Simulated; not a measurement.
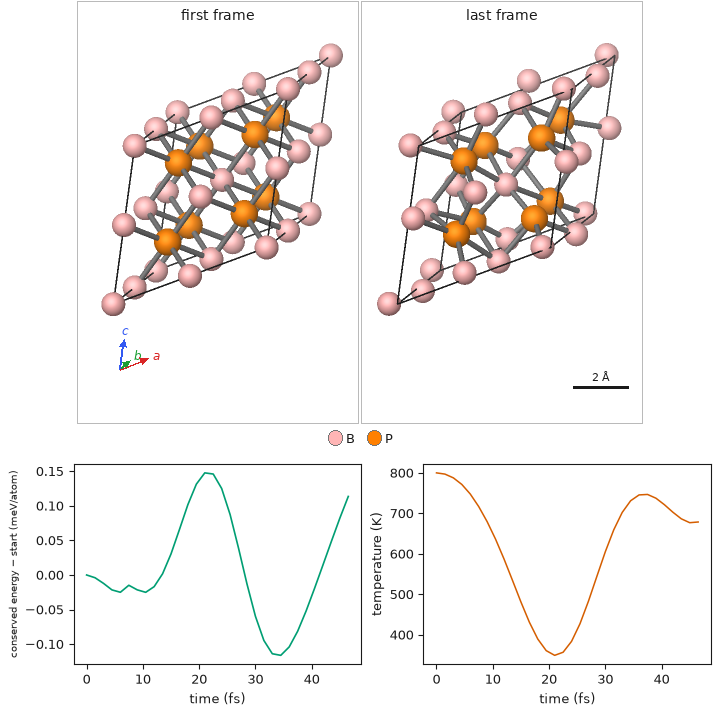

Molecular dynamics of a 16-atom cell of BP (built on the rocksalt type), of which 46 fs are on record. The picture is a ball-and-stick view of the reduced simulation cell, seen slightly off an axis. Bonds to atoms that aren't drawn are left out. Lengths and directions refer to the drawn axes.

Computed with DFT, r2SCAN, plane waves, PAW. Set-up: plane-wave cutoff 500 eV; k-point mesh 4 × 4 × 4; Fermi-Dirac smearing 0.069 eV; Nosé-Hoover thermostat (NVT); set temperature 800 K; time step 1.5 fs.

**Check the integration.**

The conserved quantity stays between −0.12 and 0.15 meV per atom of its start. A straight-line fit has a slope that amounts to −0.0087 meV per atom over 46 fs (under 0.1 % of the mean kinetic energy), and the ripple about it is 0.4 % of the kinetic energy's fluctuation. With a drift under 2 % and a ripple under 7 %, the integration is accurate. The run was cut off by its time limit after 31 steps. The mean temperature in the second half is 640 K (standard deviation 114 K). The potential energy still changes at the end, so equilibrium isn't shown. The potential energy in the second half lies on average 21.5 meV per atom above the first frame.

Time and hardware: the r2SCAN dynamics run behind this (16 atoms in its input) was stopped at its time limit after 7.6 min of wall time on 4 threads of Arm Neoverse N1, with a peak memory of 1.1 GiB. The command was `dft run input.yaml --threads 4 --pin off --max-ram 3686MiB --backend cpu --events-out ev --progress --plain --runs-dir out`. The host was shared with other jobs. The program was a development build.
